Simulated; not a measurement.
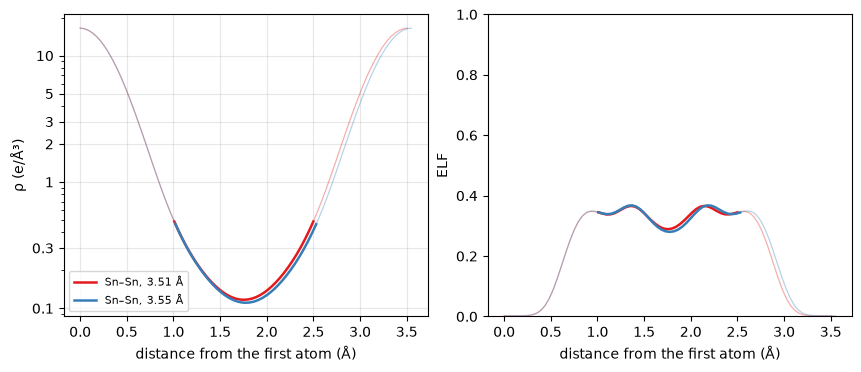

Sn. Valence electron density and ELF along straight lines between neighbouring atoms. Thin, pale parts lie inside the atomic spheres.

Space group P6₃/mmc; set up as Sn, hcp; a generated structure, not necessarily the stable one; changed on purpose from its base cell (volume × 1.12); computed pressure about −4 GPa in this cell.

Method: DFT, PBE, plane waves (420 eV) with PAW, scalar-relativistic.

Core electrons are frozen (PAW), and the valence fields are smoothed inside the atomic spheres.

```xyz
2
Lattice="3.5073 0.0000 0.0000 -1.7537 3.0374 0.0000 0.0000 0.0000 5.8312" Properties=species:S:1:pos:R:3 pbc="T T T"
Sn    0.0000    2.0250    1.4578
Sn    1.7537    1.0125    4.3734
```

What can be read from the curves?

Sn–Sn (3.51 Å): ρ is about 0.12 e/Å³ halfway; the ELF is about 0.30 at the midpoint; no shared electron pair shows on this line.
Sn–Sn (3.55 Å): the density is about 0.11 e/Å³ at the midpoint; the ELF is about 0.30 at the midpoint: no localised pair shows between them.

Cost: the PBE equation of state behind this (2 atoms in its input) took 8.6 s of wall time on one thread of Intel Xeon Platinum 8259CL (Skylake/Cascade Lake). The command was `dft run input.yaml --threads 1 --pin off --max-ram 3584MiB --backend cpu --events-out ev --progress --plain --runs-dir out`. The host was shared, and the program was a development build.
